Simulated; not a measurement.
**Single-point calculation, with input and output: HgO**

System: HgO (2 atoms in the cell).
Method: DFT, PBE, plane waves, PAW, no spin polarisation.

The structure was built on a prototype by a generator; it need not be a known phase. Figures and captions count atoms from 1; the log counts them from 0 in places.

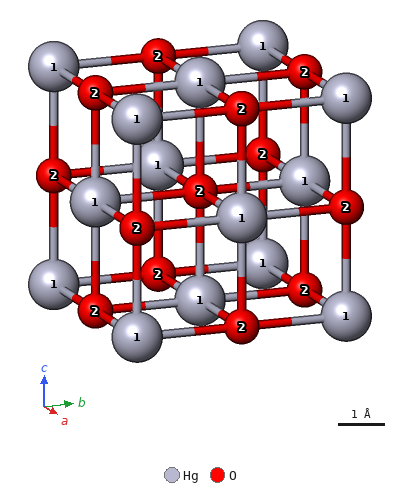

*The input geometry (ball-and-stick view of the cell 4 times as large as that of the calculation, set on its symmetry axes, seen slightly off an axis; atoms are numbered from 1 in the order of the input).*

Near neighbours in the crystal (not all of them lie inside the picture): Hg has 6 O at 2.46 Å; O has 6 Hg at 2.46 Å.

**The input**
```yaml
crystal:
  lattice:
    - [0.0, 2.4609470632, 2.4609470632]
    - [2.4609470632, 0.0, 2.4609470632]
    - [2.4609470632, 2.4609470632, 0.0]
  atoms:
    - { symbol: Hg, position: [0.0, 0.0, 0.0] }
    - { symbol: O, position: [0.5, 0.5, 0.5] }
basis:
  ecutwfc: 420
  ecutrho_ratio: 6
kpoints:
  mp_grid: { grid: [20, 20, 20] }
hamiltonian:
  xc: pbe
scf:
  occupations: { method: gaussian, width: 0.1 }
  algorithm: density_mixing
output:
  forces: true
  eigenvalues: true
  stress: true
```

Hardware: 1 thread of Intel Xeon (Granite Rapids), 192 GiB of memory available, shared host.

Command:
```bash
dft run input.yaml --threads 1 --pin off --max-ram 2560MiB --backend cpu --events-out ev --progress --plain --runs-dir out
```

**Output**
```
Engine: dft, x86_64-unknown-linux-gnu
Pseudopotentials: kind: paw
Pseudopotential: Hg, paw, valence charge 20, recommended cutoff 420 eV (normal), Hg.paw
Pseudopotential: O, paw, valence charge 6, recommended cutoff 420 eV (normal), O.paw
Functional definition: PBE
  parameter kappa = 0.804
  parameter beta = 0.06672455060314922
  exchange = pbe_x(kappa = kappa, mu = beta*pi^2/3)
  correlation = pbe_c(beta = beta)
Crystal: 2 atoms, lattice volume = 29.808 Å³
Basis set: ecut = 420 eV, 561 PW (Γ), exchange–correlation on 60×60×60 points (8 copies of the dense FFT grid, shifted against one another)
Bands: 17, of which v1, the nominal top of the filled ones, is band 13 counted from 1 (12 counted from 0)
Symmetry: 48 space group operations
Space group: Fm-3m (ITA 225), of the structure as read, at distance tolerance 3.1e-5 Å
k-points: 256 of 8000
Non-local potential: Hg, projectors of the file, l = 0: 3, l = 1: 2, l = 2: 2, l = 3: 1
Non-local potential: O, projectors of the file, l = 0: 2, l = 1: 2, l = 2: 1
PAW form: soft (Blöchl's): semilocal exchange-correlation on the pseudo side does not see the compensation charge
PAW one-centre angular grid: Hg, 590 points (default); XC on 64 Gauss nodes
PAW one-centre angular grid: O, 110 points (default); XC on 64 Gauss nodes
Initial density: superposition of atomic densities (neutral atoms: chi_scale 0, normalization atom), corrected by the library's trained network
Initial wavefunctions: pseudopotential atomic-orbital guess
Functional: x = pbe(κ = 0.804, μ = 0.2195149727645171), c = pbe(β = 0.06672455060314922)
SCF iter   1: F=—  HF=-14378.661296 eV  |F-HF|=—  |Δ(HF+E_count)|=         —  Δρ=1.77e-3  dr2=7.84e-4  ethr=1.77e-3  ⟨swp⟩=5.0  Hψ=19229  notcnv=0
preconditioner: auto → Kerker (q_TF=auto, 2.667 Å⁻¹)  [metal: Δε(μ)=0.023 eV  Ē_g=13.481 eV  σ=0.100 eV  W_gap=0.13  n_scr=14 (ndim 8)  ℏωp=28.9 eV  f_vac=0.003  D(μ)=0.65/eV (n_scr^D=0)]
SCF iter   2: F=—  HF=-14378.662234 eV  |F-HF|=—  |Δ(HF+E_count)|=   9.37e-4  Δρ=7.88e-4  dr2=1.52e-4  ethr=3.01e-6  ⟨swp⟩=2.4  Hψ=8555  notcnv=0
SCF iter   3: F=—  HF=-14378.662301 eV  |F-HF|=—  |Δ(HF+E_count)|=   6.75e-5  Δρ=2.02e-4  dr2=1.45e-5  ethr=5.86e-7  ⟨swp⟩=2.2  Hψ=6231  notcnv=0
SCF iter   4: F=—  HF=-14378.662306 eV  |F-HF|=—  |Δ(HF+E_count)|=   4.84e-6  Δρ=6.42e-5  dr2=7.26e-7  ethr=5.57e-8  ⟨swp⟩=2.0  Hψ=6331  notcnv=0
iter 5 did not close the SCF: its close was put off for the readings that it lacked (scf_convergence_deferred on its scf_iter line)
SCF iter   5: F=-14378.662306 eV  HF=-14378.662306 eV  |F-HF|=2.50e-8  |Δ(HF+E_count)|=   1.82e-7  Δρ=1.73e-5  dr2=9.21e-8  ethr=2.79e-9  ⟨swp⟩=2.0  Hψ=7418  notcnv=0
SCF iter   6: F=-14378.662306 eV  HF=-14378.662306 eV  |F-HF|=2.44e-9  |Δ(HF+E_count)|=   1.37e-8  Δρ=6.30e-6  dr2=1.44e-8  ethr=3.54e-10  ⟨swp⟩=2.0  Hψ=15381  notcnv=0
SCF 1 converged in 6 iterations: F = -14378.662306 eV  dr2 = 1.44e-8
  greatest PAW one-centre occupation: 1.000 electrons in one spin orbital (limit 2), on the Hg atom at site 0 (counted from 0), in its partial waves of l = 0
```

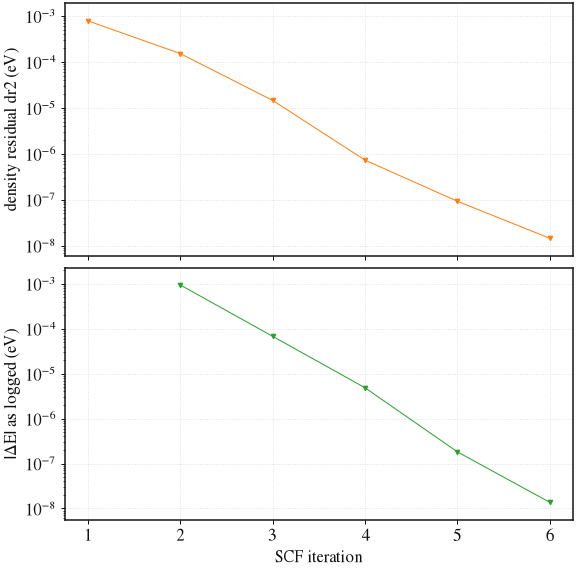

*Convergence of the self-consistent field: density residual dr2 and size of the energy change against the SCF iteration.*

The residual falls at every step.

```
SCF converged after 6 iterations
Free energy (F): -14378.662306 eV
Harris-Foulkes:  -14378.662306 eV  (|F-HF|=2.44e-9)
Internal energy: -14378.659037 eV  (E = F + TS)
E sigma→0 (E₀):  -14378.660672 eV
Entropy (-TS):   -0.003270 eV (-1.635 meV/atom)
Fermi energy:    12.386821 eV
--- Per-component energies (eV) ---
  E_band       = -375.756817
  E_kinetic    = 773.941886
  E_local      = -2706.725695  (includes V_loc(G=0)·N_el)
  E_nonlocal   = 123.744671
  E_hartree    = 1131.093847
  E_xc         = -292.056740
  E_vxc        = -353.637077  (∫ρ·V_xc dr)
  E_paw        = -10101.910993  (= ΣΔE_a)
  E_vpaw       = -475.271646  (= ΣTr[D̂ρ^β])
  E_aug_tail   = 0.000602  (compensation charges beyond the density's cutoff)
  E_ewald      = -3306.746615
  E_smearing   = -0.003270  (= −TS)
  E_closure    = -0.000000  (closes the sum)
  Σ components = -14378.662306   (vs F -14378.662306, Δ=0.00e0)
--- Forces (eV/Å), atoms counted from 1 ---
  atom   1  Hg     0.00000000    -0.00000000    -0.00000000
  atom   2  O      0.00000000     0.00000000    -0.00000000
  max |Σ_I F_I| component: 3.11e-29 eV/Å
--- Stress (GPa, compression-positive) ---
        0.006055       0.000000       0.000000
        0.000000       0.006055      -0.000000
       -0.000000      -0.000000       0.006055
  P = ⅓ Tr σ = 0.0061 GPa (0.061 kbar)
--- Band table (eV; the first three rows and the last of 256) ---
  k-point 0: bands = ["-100.7797", "-49.2814", "-49.2814", "-49.2814", "-5.0023", "6.8991", "6.8991", "6.8991", "7.2669", "7.2669", "9.9098", "10.6490", "10.6490", "10.6490", "25.8280", "28.6470", "28.6470"]
  k-point 1: bands = ["-100.7797", "-49.2817", "-49.2814", "-49.2814", "-4.9878", "6.8844", "6.9060", "6.9060", "7.2346", "7.2346", "9.6108", "10.7018", "10.7018", "10.9947", "25.7223", "27.7714", "28.2401"]
  k-point 2: bands = ["-100.7797", "-49.2825", "-49.2816", "-49.2816", "-4.9455", "6.8312", "6.9116", "6.9116", "7.1613", "7.1613", "9.1761", "10.8505", "10.8505", "11.5803", "25.1581", "27.0130", "27.5143"]
  k-point 255: bands = ["-100.7794", "-49.2896", "-49.2896", "-49.2863", "-4.4047", "6.4372", "6.6625", "6.6625", "7.7520", "7.7768", "9.5714", "9.5714", "10.2633", "15.5976", "20.4008", "20.4008", "21.9168"]
```

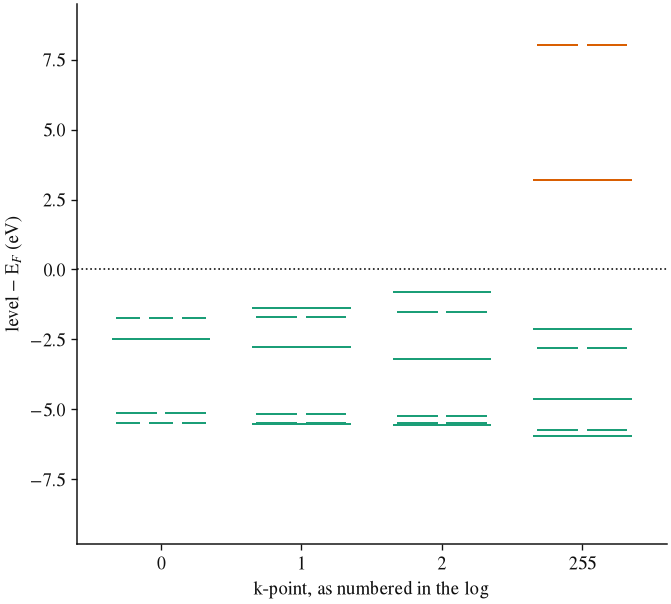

*Kohn–Sham levels near the Fermi level (dotted) at the few k-points that the log prints; levels within 0.02 eV of each other stand side by side.*

The system is metallic on the full mesh.

**Key numbers**

- outcome: converged
- space group (tolerance 0.01 Å): Fm-3m (225)
- electrons treated: 26
- free energy: −14378.6623 eV
- Fermi energy: 12.387 eV
- gap on the k-point mesh: none (metallic)
- pressure: 0.01 GPa
- largest force (length of the vector): under 0.001 eV/Å
- wall time: 2.7 s
- peak memory: 0.42 GiB

Settings chosen away from the usual ones: basis.ecutrho_ratio set to 6; scf.algorithm set to density_mixing. Spin–orbit coupling is left out, which matters for Hg.
